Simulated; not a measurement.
A series of calculations on InSb

## 1. Relaxation

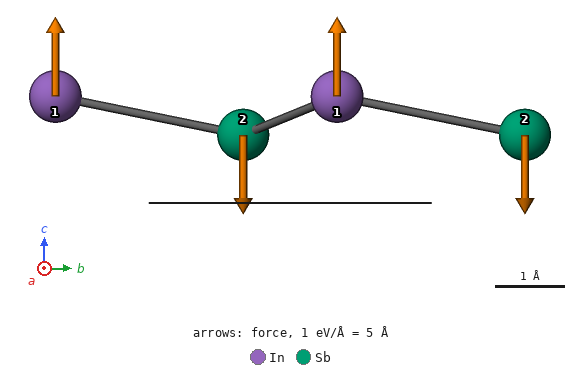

Starting geometry of a slab of composition InSb with the computed forces as orange arrows. The picture is a ball-and-stick view of the cell of the calculation, outlined in the plane, without the vacuum, seen along the a axis.

All numbers below come from DFT PBE+D3(BJ), scalar-relativistic, plane waves, PAW. Settings: plane-wave cutoff 420 eV; k-point mesh 12 × 12 × 1; occupations gaussian; smearing width 0.1 eV; no spin polarisation; cell and atoms relaxed; force threshold 0.005 eV/Å; at most 80 steps.

Q: Is this structure relaxed? If not, where do the atoms go?

A: It isn't relaxed: the largest force vector, on Sb atoms, is 0.23 eV/Å. The atoms end up moving mostly along the starting forces (cosine between the two patterns 1.00). The largest moves relative to the cell and the layer's centre, 0.11 Å, are those of In1 and Sb2. In1 goes along the normal (+c). By element the largest moves are In 0.11 Å, Sb 0.11 Å. In the plane the drawn cell goes a 4.769 → 4.645 Å (−2.6 %), b 4.769 → 4.645 Å (−2.6 %). Among the contacts that change: In1–Sb2 2.810 → 2.791 Å. Among the angles between lasting bonds that change: Sb2–In1–Sb2 116.1° → 112.6°, In1–Sb2–In1 116.1° → 112.6°. Over 4 accepted moves (5 points after the start) the energy falls by 52.1 meV per cell of the calculation. Largest force component: 0.23 eV/Å at the start, 0.0022 eV/Å at the end. The SCF was repeated once at an unchanged geometry on a basis and grid sized afresh for the cell, which shifted the energy by 0.8 meV per cell of the calculation at most. Cost: 83 s on 1 thread of Intel(R) Xeon(R) 6975P-C (Granite Rapids) (shared host), peak memory 0.69 GiB.

## 2. Relaxation

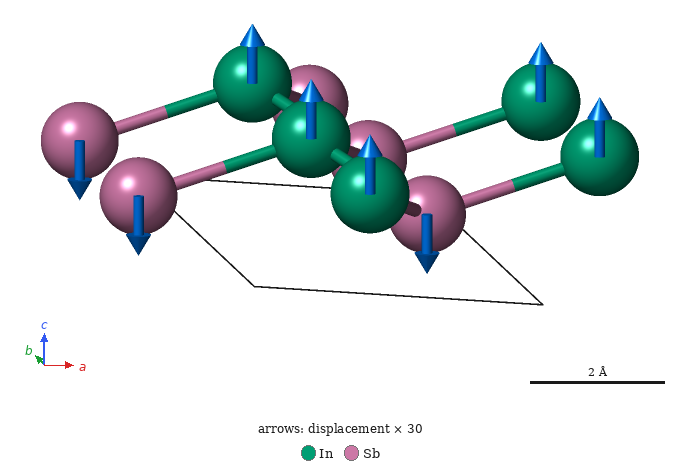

A relaxation of a slab of composition InSb. The starting structure is drawn; blue arrows show the displacements, 30 times their true length.

Style: ball-and-stick. Shown: the 1 × 2 repeat of the cell, outlined in the plane, without the vacuum, slightly off an axis.

Case: biaxial strain -0.020, atoms relaxed.

These are results of DFT PBE+D3(BJ), scalar-relativistic, plane waves, PAW, not measurements. Settings: plane-wave cutoff 420 eV; k-point mesh 6 × 6 × 1; occupations gaussian; smearing width 0.02 eV; no spin polarisation; atoms relaxed in a fixed cell; force threshold 0.01 eV/Å; at most 40 steps.

Question: What did the optimiser do to the structure, and how much energy did it gain?

Answer: The largest moves relative to the layer's centre, 0.030 Å, are those of In and Sb atoms. Largest moves by element: In 0.030 Å, Sb 0.030 Å. The lattice vectors keep their values. Among the contacts that change: In–Sb 2.741 → 2.759 Å. The energy falls by 4.7 meV per cell of the calculation in 2 accepted moves (3 points after the start). The largest force component goes from 0.15 to 0.00095 eV/Å. 1 step only repeated the SCF at the same geometry.

## 3. A change

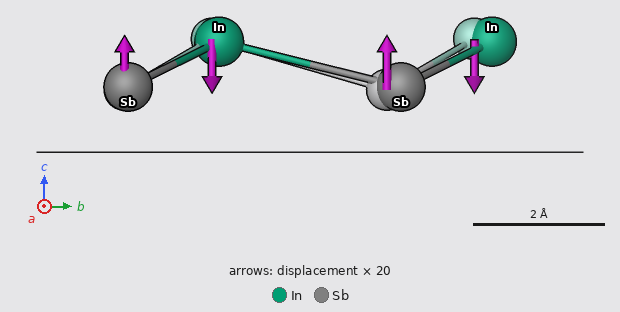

A slab of composition InSb, drawn pale, and a changed version of it, drawn solid. The purple arrows show how the atoms are displaced (without the part that the change of the cell carries along), magnified 20 times. Style: ball-and-stick. Shown: the 2 × 2 repeat of the cell, outlined in the plane, without the vacuum, along the a axis.

Level of theory: DFT PBE+D3(BJ), scalar-relativistic, plane waves, PAW. (plane-wave cutoff 420 eV; k-point mesh 6 × 6 × 1; occupations gaussian; smearing width 0.02 eV; no spin polarisation)

**Describe the change and its computed effect.**

The sheet is strained in its plane (biaxially) by +4.0 %. The atoms are relaxed. The energy rises by 35.5 meV per atom. In the plane the drawn cell goes a 9.289 → 9.661 Å (+4.0 %), b 9.289 → 9.661 Å (+4.0 %). The largest moves relative to the cell and the layer's centre, 0.043 Å, are those of In and Sb atoms. By element the largest moves are In 0.043 Å, Sb 0.043 Å. Among the bonded contacts that change: In–Sb 2.793 → 2.874 Å. The space group stays P3m1 (No. 156).

## 4. Series

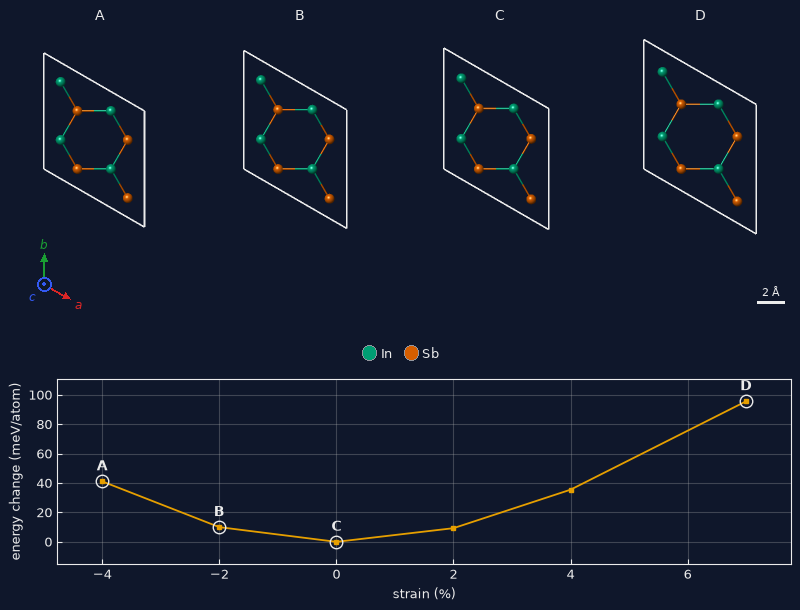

Members of a series of calculations on a slab of composition InSb, marked on the first curve. Style: ball-and-stick. Shown: the 2 × 2 repeat of the cell, outlined in the plane, without the vacuum, along the c axis.

The calculation used DFT PBE+D3(BJ), scalar-relativistic, plane waves, PAW. Settings: plane-wave cutoff 420 eV; k-point mesh 6 × 6 × 1; occupations gaussian; smearing width 0.02 eV; no spin polarisation.

Question: Which kind of strain is it, and how does the structure respond?

Answer: A sheet under strain in its plane, biaxially. A (strain −4.0 %): energy change 41.1 meV/atom. B (strain −2.0 %): energy change 10.0 meV/atom. C (strain 0.0 %): energy change 0.0 meV/atom. D (strain 7.0 %): energy change 95.7 meV/atom. The rest compares A with D. In the plane the drawn cell goes a 8.918 → 9.939 Å (+11.5 %), b 8.918 → 9.939 Å (+11.5 %). Among the bonded contacts that change: In–Sb 2.731 → 2.928 Å.
